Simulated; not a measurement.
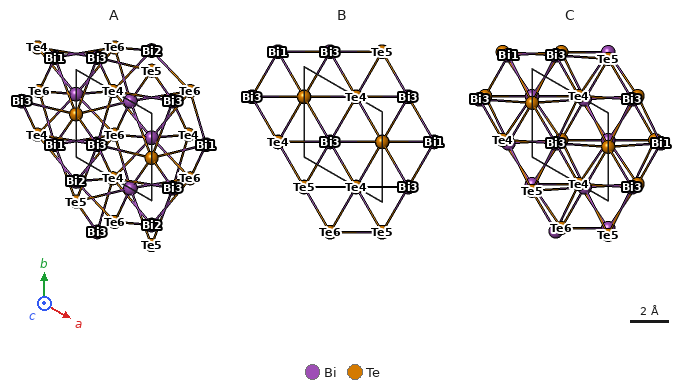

3 geometries from one relaxation of a crystal of BiTe (built on the cinnabar_154 type) (coarse preliminary run), in shuffled order. The picture is a ball-and-stick view of the cell of the calculation, seen along the c axis.

Case: cinnabar type (P3_221, No. 154).

Computed with an electronic-structure code, DFT PBE, scalar-relativistic, plane waves, PAW. Settings: plane-wave cutoff 420 eV; k-point mesh 6 × 6 × 2; occupations gaussian; smearing width 0.1 eV; no spin polarisation; cell and atoms relaxed; force threshold 0.04 eV/Å; at most 70 steps.

> Order the frames from highest to lowest energy.

A, C, B. They are steps 0, 3, 10, at +4.359 eV per cell of the calculation, +0.289 eV per cell of the calculation relative to the last. The largest moves relative to the cell, 0.86 Å, are those of Te4, Te5 and Te6. Te6 goes along [−1 −1 0]. Largest moves by element: Te 0.86 Å, Bi 0.26 Å. The volume changes by −1.7 %, with a = b 4.690 → 4.851 Å (+3.4 %), c 10.745 → 9.872 Å (−8.1 %). Near-neighbour distances that change, for instance: Bi1–Te5 2.679 → 3.249 Å, Bi1–Te5 (another image) 3.719 → 3.248 Å, Bi1–Te5 (another image) 3.501 → 3.249 Å. Among the angles between lasting bonds that change: Bi1–Te6–Bi2 156.6° → 180.0°, Bi1–Te6–Bi2 104.7° → 83.4°, Te4–Bi2–Te6 103.1° → 83.4°. The space group (tolerance 0.01 Å) goes from P3_221 (No. 154) to R-3m (No. 166). Over 8 accepted moves (10 points after the start) the energy falls by 4.359 eV per cell of the calculation. Largest force component: 4.1 eV/Å at the start, 0.0033 eV/Å at the end. The pressure goes from 11.27 to 0.00 GPa. The line search rejected the trial step at point 6 of the run, counted from 0. The SCF was repeated once at an unchanged geometry on a basis and grid sized afresh for the cell, which shifted the energy by 0.2 meV per cell of the calculation at most.

Cost: the PBE cell relaxation behind this (6 atoms in its input) took 72 s of wall time on one thread of Intel Xeon 6975P-C (Granite Rapids), with a peak memory of 0.51 GiB. Command: `dft run input.yaml --threads 1 --pin off --max-ram 2560MiB --backend cpu --events-out ev --progress --plain --runs-dir out`. The host was shared, and the program was a development build.
